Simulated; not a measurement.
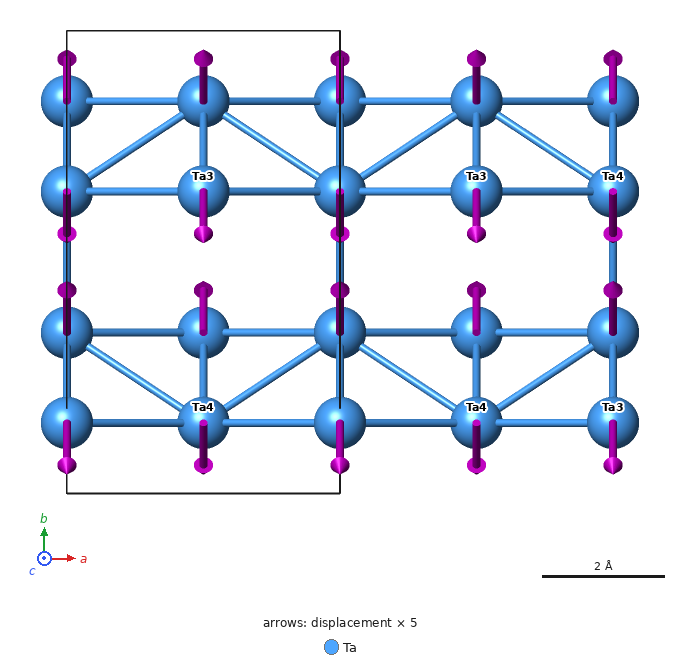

A relaxation of crystalline Ta (built on the alpha-gallium_64 type) (coarse preliminary run). The starting structure is drawn; purple arrows show the displacements (the part carried along by the change of the cell is left out), 5 times their true length.

A ball-and-stick model of the conventional cell (2 times the calculation's cell), repeated 2 × 1 × 1 with one cell outlined, seen along the c axis. Lengths and directions refer to the drawn axes.

Case: alpha-gallium type (Cmce, No. 64).

Method: DFT PBEsol, scalar-relativistic, plane waves, PAW. Set-up: plane-wave cutoff 420 eV; k-point mesh 4 × 4 × 4; occupations gaussian; smearing width 0.1 eV; no spin polarisation; cell and atoms relaxed; force threshold 0.04 eV/Å; at most 70 steps.

What happened in the run?

The largest moves relative to the cell, 0.30 Å, are those of Ta atoms. Cell: a 4.511 → 4.693 Å (+4.0 %), b 7.646 → 9.983 Å (+30.6 %), c 4.517 → 3.141 Å (−30.5 %). Volume −5.5 %. Near-neighbour distances that change, for instance: Ta–Ta 4.517 → 3.141 Å, Ta–Ta 3.728 → 2.824 Å, Ta–Ta 2.795 → 3.278 Å, Ta–Ta 2.438 → 2.703 Å. New near contacts form: Ta–Ta (3.73 → 2.82 Å). Among the angles between lasting bonds that change: Ta–Ta–Ta 113.1° → 68.9°, Ta–Ta–Ta 106.5° → 145.5°, Ta–Ta–Ta 118.2° → 108.3°. The space group (tolerance 0.01 Å) goes from Cmce (No. 64) to Fmmm (No. 69). After 12 accepted moves (15 points after the start) the energy has fallen by 4.477 eV per cell of the calculation. Largest force component: 2.1 eV/Å at the start, 0.018 eV/Å at the end. The pressure goes from 15.56 to 0.02 GPa. The line search rejected the trial step at point 10 of the run, counted from 0. At 2 points the geometry stayed and the basis and grid were re-selected for the new cell (energy shift of 39.3 meV per cell of the calculation at most each time).

Run time: the PBEsol cell relaxation behind this (4 atoms in its input) took 46 s of wall time on one thread (processor not recorded). The program was a development build.
